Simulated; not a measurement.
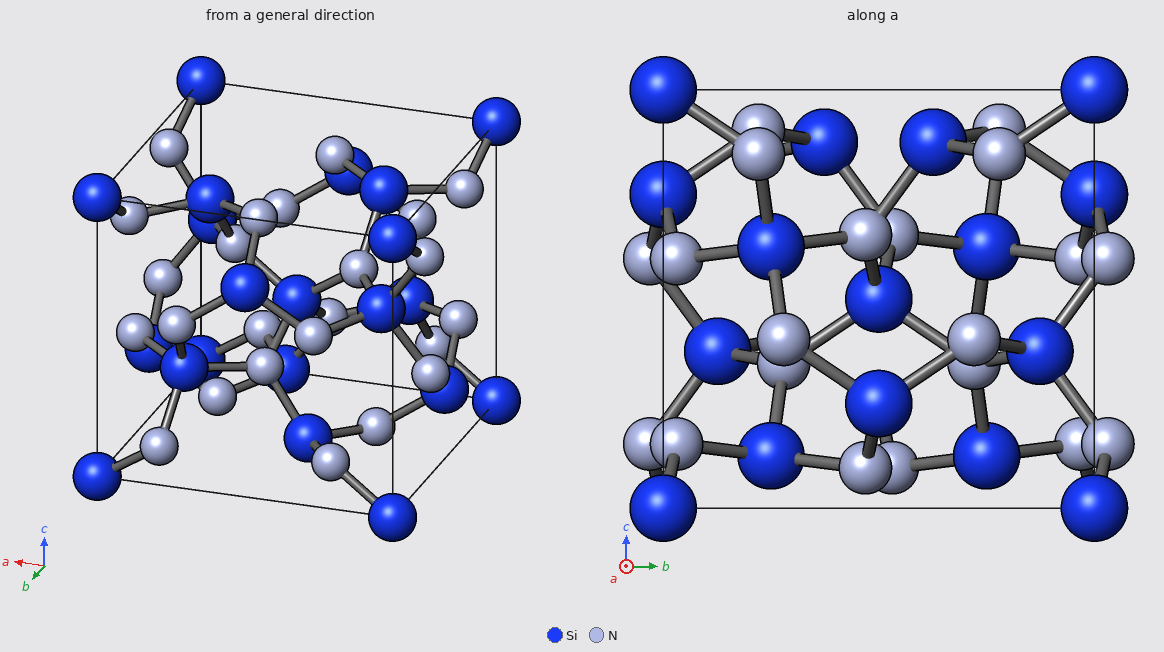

This ball-and-stick model is shown from a general direction and along the a axis. Lines trace the edges of the conventional unit cell.

Size of the cell: a = 6.475 Å, b = 6.475 Å, c = 6.280 Å, α = 90.00°, β = 90.00°, γ = 90.00°.

The bonds drawn are N–Si up to 2.11 Å (cut-off distances).

Q: What is the chemical formula?

A: Si$_{3}$N$_{4}$. The cell holds 12 Si, 16 N, counting shared atoms by their share.

Q: What are the neighbours of Si?

A: Each Si has four N in a tetrahedral arrangement at about 1.7 Å.

Q: Is the bonded network molecular, chain-like, layered or three-dimensional?

A: The bonds build a three-dimensional framework.

Its origin is a structure as deposited in the Crystallography Open Database. The cell was then strained or its atoms displaced on purpose. The atoms were relaxed in a fixed cell with DFT, PBE, plane-wave PAW, scalar-relativistic.

At this level of theory the cell isn't at rest (compressed, at 10 GPa), so its distances can differ from those at equilibrium, the more so the softer the solid.

Time and hardware: the run behind this (14 atoms in its input) took 15 s of wall time on 4 threads of Arm Neoverse V1, with a peak memory of 0.57 GiB. Command: `dft run input.yaml --threads 4 --pin off --max-ram 8192MiB --backend cpu --events-out ev --progress --plain --runs-dir out`. The host was shared with other jobs. The program was a development build.
